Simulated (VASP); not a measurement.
Geometry relaxation of Si8H (part 1 of 3)

System: Si8H (slab, 9 atoms in the cell).
Method: Kohn-Sham DFT of a periodic cell, r2SCAN with rVV10, VASP PAW PBE potentials, recommended (VASP 6.6.1).

The run did not end well. It belongs to a series of runs on one base structure; here: ladder = r2scan-rvv10.

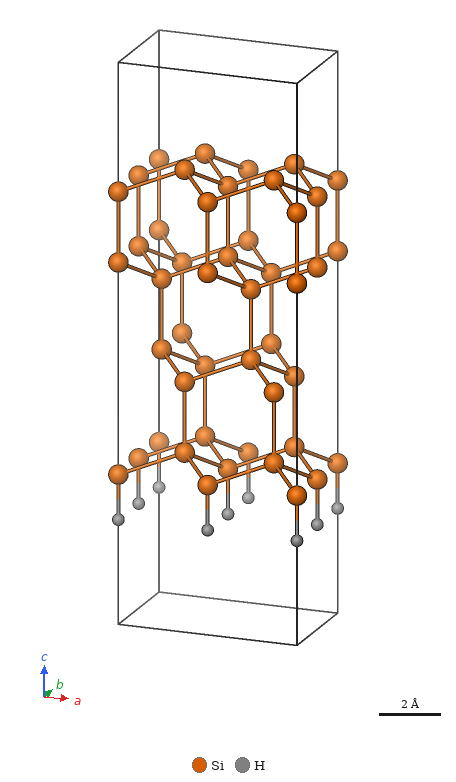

The input geometry (ball-and-stick view of the 2 × 2 repeat of the cell, with the vacuum cut short, seen slightly off an axis). Near neighbours in the crystal (not all of them lie inside the picture): Si has 1 H at 1.50 Å and 3 Si at 2.35 Å; Si has 4 Si at 2.35 Å; Si has 3 Si at 2.35 Å; H has 1 Si at 1.50 Å.

INCAR:
```
SYSTEM = Si8H
ALGO     = Normal         ! electronic algorithm
BPARAM   = 11.95        
CPARAM   = 0.0093       
DIPOL    = 0.5 0.5 0.501
EDIFF    = 1E-6           ! SCF threshold, eV
EDIFFG   = -0.02          ! ionic threshold
ENCUT    = 520            ! plane-wave cutoff, eV
IBRION   = 2              ! ionic algorithm
IDIPOL   = 3            
ISIF     = 2              ! what is computed and relaxed
ISMEAR   = 0              ! smearing method
IVDW_NL  = 2            
KPAR     = 2            
LASPH    = .TRUE.         ! aspherical terms in the spheres
LCHARG   = .FALSE.        ! write CHGCAR
LDIPOL   = .TRUE.       
LMIXTAU  = .TRUE.       
LREAL    = .FALSE.        ! projectors in reciprocal space
LUSE_VDW = .TRUE.       
LWAVE    = .FALSE.        ! write WAVECAR
METAGGA  = R2SCAN         ! meta-GGA
NELM     = 120            ! most SCF steps
NSW      = 90             ! ionic steps
PREC     = Accurate       ! precision mode
SIGMA    = 0.05           ! smearing width, eV
```

KPOINTS:
```
k-points
0
G
  12 12 1
  0 0 0
```

POSCAR:
```
Si8H
1.0
    3.8404525000      0.0000000000      0.0000000000
   -1.9202262000      3.3259294700      0.0000000000
    0.0000000000      0.0000000000     29.3653439400
Si H
8 1
Direct
    0.0000000000      0.0000000000      0.3520190100
    0.6666670000      0.3333330000      0.3787148600
    0.6666670000      0.3333330000      0.4588023900
    0.3333330000      0.6666670000      0.4854982400
    0.3333330000      0.6666670000      0.5655857800
    0.0000000000      0.0000000000      0.5922816300
    0.0000000000      0.0000000000      0.6723657700
    0.6666670000      0.3333330000      0.6990616100
    0.0000000000      0.0000000000      0.3009383900
```

Hardware: 2 threads of AMD EPYC (Zen 3), 1656 GiB of memory available, shared host.

Run as:
```bash
cat potpaw_PBE.64/Si/POTCAR potpaw_PBE.64/H/POTCAR > POTCAR
mpirun -np 2 vasp_std > vasp.out
```

OSZICAR:
```
N       E                     dE             d eps       ncg     rms          rms(c)
DAV:   1     0.136669531693E+03    0.13667E+03   -0.10962E+04   798   0.116E+03
DAV:   2    -0.624206941270E+02   -0.19909E+03   -0.19395E+03  1161   0.196E+02
DAV:   3    -0.760335090256E+02   -0.13613E+02   -0.13291E+02   939   0.545E+01
DAV:   4    -0.765089714632E+02   -0.47546E+00   -0.47371E+00  1236   0.122E+01
DAV:   5    -0.765188726963E+02   -0.99012E-02   -0.98970E-02  1136   0.178E+00    0.124E+01
DAV:   6    -0.754871118150E+02    0.10318E+01   -0.70106E-01   978   0.447E+00    0.816E+00
DAV:   7    -0.726836160961E+02    0.28035E+01   -0.10269E+00  1052   0.923E+00    0.106E+00
DAV:   8    -0.747135664529E+02   -0.20300E+01   -0.69075E-01  1007   0.604E+00    0.752E-01
DAV:   9    -0.745660821462E+02    0.14748E+00   -0.10547E-01  1022   0.191E+00    0.754E-01
DAV:  10    -0.743229897238E+02    0.24309E+00   -0.73357E-03   983   0.633E-01    0.521E-01
DAV:  11    -0.736422366329E+02    0.68075E+00   -0.21472E-02   923   0.123E+00    0.198E-01
DAV:  12    -0.729685420370E+02    0.67369E+00   -0.23776E-02   818   0.118E+00    0.125E-01
DAV:  13    -0.729206193038E+02    0.47923E-01   -0.54197E-04  1108   0.181E-01    0.900E-02
DAV:  14    -0.723826827907E+02    0.53794E+00   -0.13962E-02   808   0.998E-01    0.113E-01
DAV:  15    -0.717973981569E+02    0.58528E+00   -0.21171E-02   808   0.132E+00    0.825E-02
DAV:  16    -0.714476272214E+02    0.34977E+00   -0.87737E-03   828   0.846E-01    0.801E-02
DAV:  17    -0.709641356385E+02    0.48349E+00   -0.29076E-02   808   0.157E+00    0.586E-02
DAV:  18    -0.707974636287E+02    0.16667E+00   -0.12019E-02   808   0.102E+00    0.278E-02
DAV:  19    -0.707944016880E+02    0.30619E-02   -0.17194E-03   948   0.494E-01    0.389E-02
DAV:  20    -0.707936529851E+02    0.74870E-03   -0.57157E-05  1110   0.574E-02    0.373E-02
DAV:  21    -0.707893236247E+02    0.43294E-02   -0.18291E-03   808   0.431E-01    0.294E-02
DAV:  22    -0.709986539284E+02   -0.20933E+00   -0.54355E-02   798   0.181E+00    0.345E-02
DAV:  23    -0.710132110000E+02   -0.14557E-01   -0.13517E-03  1071   0.294E-01    0.340E-02
DAV:  24    -0.710083133922E+02    0.48976E-02   -0.72613E-05   998   0.713E-02    0.340E-02
DAV:  25    -0.710051031080E+02    0.32103E-02   -0.29196E-05   973   0.526E-02    0.346E-02
DAV:  26    -0.710085761116E+02   -0.34730E-02   -0.13083E-03   913   0.418E-01    0.710E-02
DAV:  27    -0.711484097446E+02   -0.13983E+00   -0.25321E-02   798   0.131E+00    0.604E-02
DAV:  28    -0.711656832210E+02   -0.17273E-01   -0.14598E-03  1007   0.346E-01    0.541E-02
DAV:  29    -0.711673894556E+02   -0.17062E-02   -0.80921E-05  1114   0.611E-02    0.551E-02
DAV:  30    -0.711760005346E+02   -0.86111E-02   -0.32033E-04   858   0.175E-01    0.508E-02
DAV:  31    -0.711693731019E+02    0.66274E-02   -0.20488E-04   848   0.148E-01    0.681E-02
DAV:  32    -0.711781495033E+02   -0.87764E-02   -0.54508E-04   833   0.225E-01    0.974E-02
DAV:  33    -0.711744552680E+02    0.36942E-02   -0.11193E-04   981   0.101E-01    0.130E-01
DAV:  34    -0.711987382084E+02   -0.24283E-01   -0.33375E-03   798   0.615E-01    0.762E-02
DAV:  35    -0.712240481305E+02   -0.25310E-01   -0.71767E-03   838   0.850E-01    0.535E-02
DAV:  36    -0.712270237139E+02   -0.29756E-02   -0.79718E-04  1031   0.220E-01    0.493E-02
DAV:  37    -0.712262642762E+02    0.75944E-03   -0.37288E-05  1000   0.626E-02    0.494E-02
DAV:  38    -0.712266267044E+02   -0.36243E-03   -0.81286E-06   973   0.288E-02    0.485E-02
DAV:  39    -0.712265574692E+02    0.69235E-04   -0.56645E-06   901   0.291E-02    0.458E-02
DAV:  40    -0.712336298360E+02   -0.70724E-02   -0.18894E-03   798   0.452E-01    0.709E-02
DAV:  41    -0.712393383388E+02   -0.57085E-02   -0.26592E-03   818   0.552E-01    0.131E-01
DAV:  42    -0.712398824514E+02   -0.54411E-03   -0.18682E-04  1076   0.134E-01    0.142E-01
DAV:  43    -0.712397669425E+02    0.11551E-03   -0.15490E-05   976   0.383E-02    0.145E-01
DAV:  44    -0.712408545080E+02   -0.10876E-02   -0.31073E-04   813   0.192E-01    0.166E-01
DAV:  45    -0.712401126664E+02    0.74184E-03   -0.23633E-03   808   0.533E-01    0.196E-01
DAV:  46    -0.712406079692E+02   -0.49530E-03   -0.75272E-05  1079   0.839E-02    0.189E-01
DAV:  47    -0.712407479075E+02   -0.13994E-03   -0.10990E-05   976   0.331E-02    0.182E-01
DAV:  48    -0.712405462592E+02    0.20165E-03   -0.23563E-05   888   0.518E-02    0.182E-01
DAV:  49    -0.712406029203E+02   -0.56661E-04   -0.67169E-04   798   0.306E-01    0.154E-01
DAV:  50    -0.712364491966E+02    0.41537E-02   -0.58568E-03   798   0.822E-01    0.789E-02
DAV:  51    -0.712357304941E+02    0.71870E-03   -0.66397E-04   961   0.259E-01    0.790E-02
DAV:  52    -0.712354628550E+02    0.26764E-03   -0.33437E-05  1031   0.588E-02    0.768E-02
DAV:  53    -0.712354702858E+02   -0.74308E-05   -0.81402E-07   675   0.796E-03    0.766E-02
DAV:  54    -0.712356381963E+02   -0.16791E-03   -0.55454E-06   866   0.268E-02    0.748E-02
DAV:  55    -0.712348894330E+02    0.74876E-03   -0.24741E-04   798   0.181E-01    0.846E-02
DAV:  56    -0.712354878971E+02   -0.59846E-03   -0.75891E-05   924   0.887E-02    0.793E-02
DAV:  57    -0.712354220979E+02    0.65799E-04   -0.25738E-05   958   0.480E-02    0.833E-02
DAV:  58    -0.712353426786E+02    0.79419E-04   -0.21302E-05   808   0.580E-02    0.814E-02
DAV:  59    -0.712345837103E+02    0.75897E-03   -0.48763E-04   798   0.260E-01    0.806E-02
DAV:  60    -0.712341239502E+02    0.45976E-03   -0.29022E-04   858   0.196E-01    0.654E-02
DAV:  61    -0.712310125059E+02    0.31114E-02   -0.23412E-03   798   0.448E-01    0.812E-02
DAV:  62    -0.712313643622E+02   -0.35186E-03   -0.12334E-04   898   0.127E-01    0.729E-02
DAV:  63    -0.712307752614E+02    0.58910E-03   -0.20306E-04   798   0.156E-01    0.702E-02
DAV:  64    -0.712300271756E+02    0.74809E-03   -0.32928E-04   798   0.181E-01    0.615E-02
DAV:  65    -0.712287705199E+02    0.12567E-02   -0.32328E-04   798   0.140E-01    0.555E-02
DAV:  66    -0.712312257741E+02   -0.24553E-02   -0.21759E-03   798   0.372E-01    0.523E-02
DAV:  67    -0.712317855525E+02   -0.55978E-03   -0.15811E-04   798   0.121E-01    0.533E-02
DAV:  68    -0.712330314851E+02   -0.12459E-02   -0.78747E-04   823   0.303E-01    0.512E-02
DAV:  69    -0.712353724950E+02   -0.23410E-02   -0.10912E-03   868   0.362E-01    0.446E-02
DAV:  70    -0.712331669169E+02    0.22056E-02   -0.28269E-04   823   0.164E-01    0.384E-02
DAV:  71    -0.712315883254E+02    0.15786E-02   -0.18724E-03   818   0.478E-01    0.330E-02
DAV:  72    -0.712321846320E+02   -0.59631E-03   -0.19385E-04   828   0.148E-01    0.276E-02
DAV:  73    -0.712312741353E+02    0.91050E-03   -0.82495E-04   798   0.313E-01    0.270E-02
DAV:  74    -0.712309606719E+02    0.31346E-03   -0.39321E-04   798   0.210E-01    0.272E-02
DAV:  75    -0.712308624033E+02    0.98269E-04   -0.38626E-05   918   0.683E-02    0.266E-02
DAV:  76    -0.712325801124E+02   -0.17177E-02   -0.95291E-04   808   0.282E-01    0.249E-02
DAV:  77    -0.712336746413E+02   -0.10945E-02   -0.10989E-03   863   0.383E-01    0.240E-02
DAV:  78    -0.712329026133E+02    0.77203E-03   -0.13871E-04   813   0.125E-01    0.219E-02
DAV:  79    -0.712337743464E+02   -0.87173E-03   -0.10783E-04   818   0.131E-01    0.200E-02
DAV:  80    -0.712333414762E+02    0.43287E-03   -0.45570E-05   798   0.811E-02    0.178E-02
DAV:  81    -0.712330981419E+02    0.24333E-03   -0.10230E-04   798   0.127E-01    0.157E-02
DAV:  82    -0.712332835079E+02   -0.18537E-03   -0.22380E-05   918   0.540E-02    0.144E-02
DAV:  83    -0.712333510658E+02   -0.67558E-04   -0.24961E-06   762   0.172E-02    0.140E-02
DAV:  84    -0.712332570884E+02    0.93977E-04   -0.23136E-05   798   0.552E-02    0.145E-02
DAV:  85    -0.712333412925E+02   -0.84204E-04   -0.29559E-06   642   0.193E-02    0.145E-02
DAV:  86    -0.712332555911E+02    0.85701E-04   -0.17285E-05   798   0.512E-02    0.150E-02
DAV:  87    -0.712332278110E+02    0.27780E-04   -0.82038E-06   790   0.326E-02    0.150E-02
DAV:  88    -0.712330706092E+02    0.15720E-03   -0.13204E-05   818   0.453E-02    0.153E-02
DAV:  89    -0.712327241645E+02    0.34644E-03   -0.91141E-05   838   0.111E-01    0.162E-02
DAV:  90    -0.712327887913E+02   -0.64627E-04   -0.11678E-05   808   0.381E-02    0.165E-02
DAV:  91    -0.712336297725E+02   -0.84098E-03   -0.34488E-04   818   0.220E-01    0.153E-02
DAV:  92    -0.712335497640E+02    0.80008E-04   -0.31215E-05   848   0.664E-02    0.157E-02
DAV:  93    -0.712335476398E+02    0.21242E-05   -0.59429E-07   664   0.720E-03    0.159E-02
DAV:  94    -0.712335209363E+02    0.26704E-04   -0.27366E-07   549   0.654E-03    0.159E-02
DAV:  95    -0.712333943804E+02    0.12656E-03   -0.88293E-06   815   0.363E-02    0.165E-02
DAV:  96    -0.712343095726E+02   -0.91519E-03   -0.12110E-03   833   0.417E-01    0.127E-02
DAV:  97    -0.712338903595E+02    0.41921E-03   -0.43338E-05   828   0.727E-02    0.135E-02
DAV:  98    -0.712338403696E+02    0.49990E-04   -0.67916E-06   908   0.277E-02    0.139E-02
DAV:  99    -0.712340043646E+02   -0.16399E-03   -0.14985E-05   798   0.431E-02    0.140E-02
DAV: 100    -0.712339920371E+02    0.12327E-04   -0.15753E-06   584   0.137E-02    0.143E-02
DAV: 101    -0.712334033431E+02    0.58869E-03   -0.12548E-04   798   0.134E-01    0.102E-02
DAV: 102    -0.712334159827E+02   -0.12640E-04   -0.30514E-05   858   0.606E-02    0.917E-03
DAV: 103    -0.712328738047E+02    0.54218E-03   -0.16158E-03   798   0.477E-01    0.110E-02
DAV: 104    -0.712325642490E+02    0.30956E-03   -0.34591E-05   938   0.647E-02    0.107E-02
DAV: 105    -0.712323976653E+02    0.16658E-03   -0.72596E-04   798   0.323E-01    0.977E-03
DAV: 106    -0.712318926207E+02    0.50504E-03   -0.15946E-04   873   0.126E-01    0.929E-03
DAV: 107    -0.712319061666E+02   -0.13546E-04   -0.15931E-04   798   0.150E-01    0.873E-03
DAV: 108    -0.712314165912E+02    0.48958E-03   -0.10799E-04   863   0.104E-01    0.848E-03
DAV: 109    -0.712313141066E+02    0.10248E-03   -0.44396E-05   803   0.792E-02    0.780E-03
DAV: 110    -0.712309950706E+02    0.31904E-03   -0.39775E-04   798   0.230E-01    0.689E-03
DAV: 111    -0.712308407607E+02    0.15431E-03   -0.22153E-04   808   0.154E-01    0.639E-03
DAV: 112    -0.712308021181E+02    0.38643E-04   -0.71820E-05   798   0.931E-02    0.627E-03
DAV: 113    -0.712307996565E+02    0.24617E-05   -0.30231E-06   866   0.194E-02    0.611E-03
DAV: 114    -0.712307987488E+02    0.90765E-06   -0.21490E-06   725   0.160E-02
   1 F= -.71230799E+02 E0= -.71228592E+02  d E =-.712308E+02
       N       E                     dE             d eps       ncg     rms          rms(c)
DAV:   1    -0.712755250413E+02   -0.44725E-01   -0.81807E-01   798   0.472E+00    0.411E-01
DAV:   2    -0.712814166249E+02   -0.58916E-02   -0.44858E-02  1028   0.118E+00    0.179E-01
DAV:   3    -0.712830198853E+02   -0.16033E-02   -0.44864E-03  1068   0.519E-01    0.935E-02
DAV:   4    -0.712824846905E+02    0.53519E-03   -0.10608E-03   883   0.305E-01    0.437E-02
DAV:   5    -0.712831791982E+02   -0.69451E-03   -0.74904E-04   853   0.268E-01    0.922E-03
DAV:   6    -0.712824977404E+02    0.68146E-03   -0.60254E-04   843   0.220E-01    0.614E-03
DAV:   7    -0.712822473304E+02    0.25041E-03   -0.32912E-04   838   0.192E-01    0.405E-03
DAV:   8    -0.712823519778E+02   -0.10465E-03   -0.20686E-05   978   0.499E-02    0.266E-03
DAV:   9    -0.712822133437E+02    0.13863E-03   -0.12680E-04   828   0.121E-01    0.118E-03
DAV:  10    -0.712822284231E+02   -0.15079E-04   -0.13992E-05   898   0.448E-02    0.103E-03
DAV:  11    -0.712822290620E+02   -0.63890E-06   -0.39781E-05   823   0.722E-02    0.615E-04
DAV:  12    -0.712821861756E+02    0.42886E-04   -0.43618E-05   818   0.696E-02    0.461E-04
DAV:  13    -0.712822102619E+02   -0.24086E-04   -0.14337E-05   838   0.417E-02    0.426E-04
DAV:  14    -0.712822084828E+02    0.17791E-05   -0.40028E-06   779   0.230E-02    0.242E-04
DAV:  15    -0.712822051116E+02    0.33712E-05   -0.17874E-05   818   0.477E-02    0.284E-04
DAV:  16    -0.712822099476E+02   -0.48359E-05   -0.59991E-06   801   0.253E-02    0.253E-04
DAV:  17    -0.712822134531E+02   -0.35055E-05   -0.20527E-06   651   0.179E-02    0.146E-04
DAV:  18    -0.712822128777E+02    0.57535E-06   -0.55512E-06   810   0.252E-02
   2 F= -.71282213E+02 E0= -.71280235E+02  d E =-.514141E-01
       N       E                     dE             d eps       ncg     rms          rms(c)
DAV:   1    -0.712866650197E+02   -0.44516E-02   -0.19468E-01   798   0.232E+00    0.191E-01
DAV:   2    -0.712879664348E+02   -0.13014E-02   -0.10353E-02  1028   0.564E-01    0.854E-02
DAV:   3    -0.712880643503E+02   -0.97915E-04   -0.15181E-03  1019   0.311E-01    0.474E-02
DAV:   4    -0.712884285845E+02   -0.36423E-03   -0.42212E-04   868   0.201E-01    0.180E-02
DAV:   5    -0.712882788467E+02    0.14974E-03   -0.39804E-04   838   0.206E-01    0.827E-03
DAV:   6    -0.712882154489E+02    0.63398E-04   -0.22252E-04   818   0.154E-01    0.296E-03
DAV:   7    -0.712880946517E+02    0.12080E-03   -0.83100E-05   848   0.100E-01    0.220E-03
DAV:   8    -0.712881254368E+02   -0.30785E-04   -0.10323E-05   955   0.383E-02    0.138E-03
DAV:   9    -0.712881335623E+02   -0.81255E-05   -0.58954E-05   828   0.862E-02    0.767E-04
DAV:  10    -0.712881375625E+02   -0.40002E-05   -0.10305E-05   848   0.363E-02    0.585E-04
DAV:  11    -0.712881229042E+02    0.14658E-04   -0.77813E-06   833   0.320E-02    0.523E-04
DAV:  12    -0.712881420430E+02   -0.19139E-04   -0.24831E-05   818   0.503E-02    0.203E-04
DAV:  13    -0.712881448544E+02   -0.28113E-05   -0.78916E-06   808   0.349E-02    0.208E-04
DAV:  14    -0.712881487237E+02   -0.38693E-05   -0.81068E-07   649   0.909E-03    0.136E-04
DAV:  15    -0.712881538020E+02   -0.50783E-05   -0.45397E-06   712   0.236E-02    0.965E-05
DAV:  16    -0.712881629898E+02   -0.91878E-05   -0.55076E-06   712   0.244E-02    0.115E-04
DAV:  17    -0.712881643296E+02   -0.13399E-05   -0.11436E-06   536   0.134E-02    0.854E-05
DAV:  18    -0.712881670624E+02   -0.27327E-05   -0.69168E-07   524   0.898E-03    0.492E-05
DAV:  19    -0.712881691824E+02   -0.21200E-05   -0.84194E-07   512   0.105E-02    0.357E-05
DAV:  20    -0.712881704760E+02   -0.12936E-05   -0.15208E-07   584   0.458E-03    0.401E-05
DAV:  21    -0.712881706870E+02   -0.21101E-06   -0.56104E-08   484   0.280E-03
   3 F= -.71288171E+02 E0= -.71286271E+02  d E =-.573719E-01
       N       E                     dE             d eps       ncg     rms          rms(c)
DAV:   1    -0.712965533203E+02   -0.83828E-02   -0.22284E-01   798   0.245E+00    0.207E-01
DAV:   2    -0.712968652351E+02   -0.31191E-03   -0.11347E-02  1036   0.797E-01    0.114E-01
DAV:   3    -0.712981269124E+02   -0.12617E-02   -0.34235E-03   933   0.479E-01    0.524E-02
DAV:   4    -0.712979362945E+02    0.19062E-03   -0.64028E-04   893   0.193E-01    0.345E-02
DAV:   5    -0.712980858862E+02   -0.14959E-03   -0.25077E-04   839   0.141E-01    0.178E-02
DAV:   6    -0.712981093007E+02   -0.23414E-04   -0.21128E-04   798   0.160E-01    0.392E-03
DAV:   7    -0.712979144555E+02    0.19485E-03   -0.11802E-04   798   0.128E-01    0.449E-03
DAV:   8    -0.712979557185E+02   -0.41263E-04   -0.10070E-05   988   0.308E-02    0.337E-03
DAV:   9    -0.712979218315E+02    0.33887E-04   -0.11464E-04   798   0.122E-01    0.103E-03
DAV:  10    -0.712979344748E+02   -0.12643E-04   -0.13192E-05   818   0.448E-02    0.664E-04
DAV:  11    -0.712979097105E+02    0.24764E-04   -0.14417E-05   798   0.467E-02    0.568E-04
DAV:  12    -0.712979325792E+02   -0.22869E-04   -0.53345E-06   704   0.226E-02    0.306E-04
DAV:  13    -0.712979372637E+02   -0.46845E-05   -0.19689E-05   798   0.526E-02    0.330E-04
DAV:  14    -0.712979386783E+02   -0.14146E-05   -0.17967E-06   562   0.171E-02    0.253E-04
DAV:  15    -0.712979436056E+02   -0.49273E-05   -0.53048E-06   694   0.259E-02    0.154E-04
DAV:  16    -0.712979596592E+02   -0.16054E-04   -0.10789E-05   798   0.334E-02    0.969E-05
DAV:  17    -0.712979676493E+02   -0.79901E-05   -0.35806E-06   693   0.211E-02    0.770E-05
DAV:  18    -0.712979692195E+02   -0.15702E-05   -0.88425E-07   522   0.106E-02    0.590E-05
DAV:  19    -0.712979705899E+02   -0.13704E-05   -0.70989E-07   502   0.101E-02    0.459E-05
DAV:  20    -0.712979738912E+02   -0.33013E-05   -0.13047E-06   526   0.124E-02    0.273E-05
DAV:  21    -0.712979765564E+02   -0.26652E-05   -0.49254E-07   529   0.835E-03    0.241E-05
DAV:  22    -0.712979781041E+02   -0.15478E-05   -0.43378E-07   494   0.777E-03    0.177E-05
DAV:  23    -0.712979792661E+02   -0.11619E-05   -0.26384E-07   494   0.598E-03    0.163E-05
DAV:  24    -0.712979797358E+02   -0.46974E-06   -0.71146E-08   569   0.310E-03
   4 F= -.71297980E+02 E0= -.71296149E+02  d E =-.980905E-02
       N       E                     dE             d eps       ncg     rms          rms(c)
DAV:   1    -0.712991615914E+02   -0.11823E-02   -0.85729E-02   798   0.152E+00    0.129E-01
DAV:   2    -0.712991521399E+02    0.94514E-05   -0.43908E-03  1036   0.495E-01    0.698E-02
DAV:   3    -0.712997915070E+02   -0.63937E-03   -0.14333E-03   913   0.316E-01    0.326E-02
DAV:   4    -0.712996895428E+02    0.10196E-03   -0.29230E-04   896   0.133E-01    0.220E-02
DAV:   5    -0.712996747424E+02    0.14800E-04   -0.15033E-04   823   0.108E-01    0.115E-02
DAV:   6    -0.712997379963E+02   -0.63254E-04   -0.11702E-04   803   0.122E-01    0.234E-03
DAV:   7    -0.712996134841E+02    0.12451E-03   -0.79796E-05   798   0.104E-01    0.318E-03
DAV:   8    -0.712996351957E+02   -0.21712E-04   -0.32467E-06   844   0.176E-02    0.250E-03
```

The VASP run behind this (9 atoms in its input) was stopped at its time limit after 3.4 h of wall time on 2 MPI ranks of AMD EPYC 7R13 (Zen 3). The machine was shared with other jobs.
